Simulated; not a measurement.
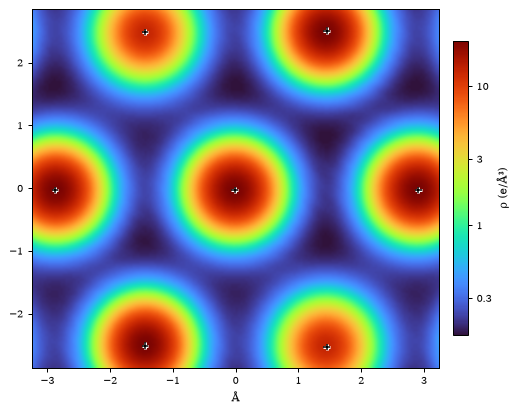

The valence electron density on a plane through atoms (crosses mark nuclei in the plane).

Level of theory: DFT LDA, scalar-relativistic, plane waves, PAW.

Candidates:
A. InAg3, a = 5.80 Å, b = 5.80 Å, c = 4.69 Å, α = 90.00°, β = 90.00°, γ = 120.00°. Space group P6₃/mmc; a generated structure, not necessarily the stable one.
B. AlN, a = 3.09 Å, b = 3.09 Å, c = 4.94 Å, α = 90.00°, β = 90.00°, γ = 120.00°. Space group P6₃mc; a generated structure, not necessarily the stable one.
C. SiO2, a = 5.32 Å, b = 5.32 Å, c = 18.00 Å, α = 90.00°, β = 90.00°, γ = 120.00°. 

> Which system is this?

Candidate A: InAg3 on the (001) plane of the conventional cell, which holds Ag and In. Ag–Ag (2.87 Å): ρ at the midpoint is about 0.23 e/Å³. In–Ag (2.90 Å): ρ at the midpoint is about 0.23 e/Å³.

Cost: 3 timed runs behind this (inputs of 4 to 12 atoms) took 5.3 s to 6.4 min of wall time each, on 4 to 8 threads of Arm Neoverse N1. The hosts were shared with other jobs. The program was a development build.
